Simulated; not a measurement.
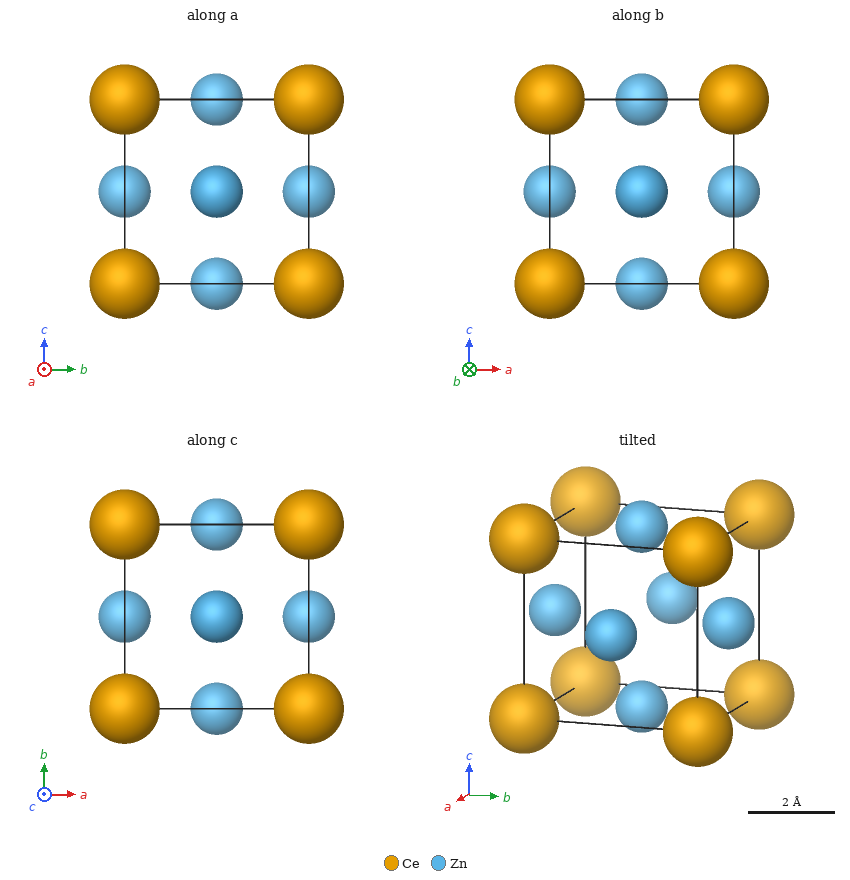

A spheres-only rendering, viewed along the a axis, along the b axis, along the c axis and slightly off an axis. The conventional unit cell is drawn as a box.

Lattice parameters: a = 4.288 Å, b = 4.288 Å, c = 4.288 Å, α = 90.00°, β = 90.00°, γ = 90.00°.

Question: Give the structure in the form of a table of Wyckoff sites.

Answer: Space group Pm-3m (No. 221).
```
atom  site       x       y       z
  Ce    1a  0.0000  0.0000  0.0000
  Zn    3c  0.0000  0.5000  0.5000
```

The initial geometry was a structure type filled with these elements by a generator (whether the compound takes this form wasn't checked). The cell was then strained or its atoms displaced on purpose. It was run through an electronic-structure code as a DFT input.

The PBE single point behind this (4 atoms in its input) took 5.2 s of wall time on 2 threads of AMD EPYC 9R45 (Zen 5), with a peak memory of 0.54 GiB. The host was shared with other jobs. The program was a development build.
